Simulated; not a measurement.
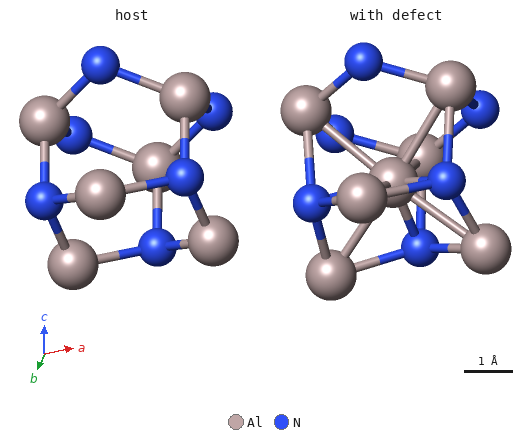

Left: perfect AlN. Right: the same region with one point defect, after relaxing the atoms in a supercell of 96 sites. A ball-and-stick model of the atoms within 3.3 Å of one point, seen from a free direction.

The calculation used DFT, PBEsol, PAW, plane waves. Set-up: plane-wave cutoff 420 eV; k-point mesh 1 × 1 × 1; mesh shifted by (0.25, 0.25, 0.25); collinear spin. Fermi-Dirac smearing of 0.01 eV. A uniform background neutralises the charged cell. The axes drawn are those of the host's conventional cell.

Which defect is it?

Answer. An extra aluminium atom is put between the host's atoms (an interstitial).

The charge state of the cell is +2.

How does the lattice respond?

Answer. The Al atom starts at a place that has, in the undisturbed host, about 6 N at 2.03 to 2.37 Å, 6 Al at 2.03 to 2.37 Å around it and ends with 3 N at 1.85 Å. Of the host's atoms, an aluminium atom moves furthest from its site, by 0.26 Å. The Al atom itself moves about 0.37 Å from where it was put, the exact value depending on how a shift of the host is counted. The cell's net moment is 1.00 μB.

Limits of the set-up: the cell is charged, on a uniform background, and energies carry no finite-size correction.

Run time: the PBEsol relaxation behind this (97 atoms in its input) took 2.5 min of wall time on 7 threads of Arm Neoverse V2. The machine was shared, and the program was a development build.
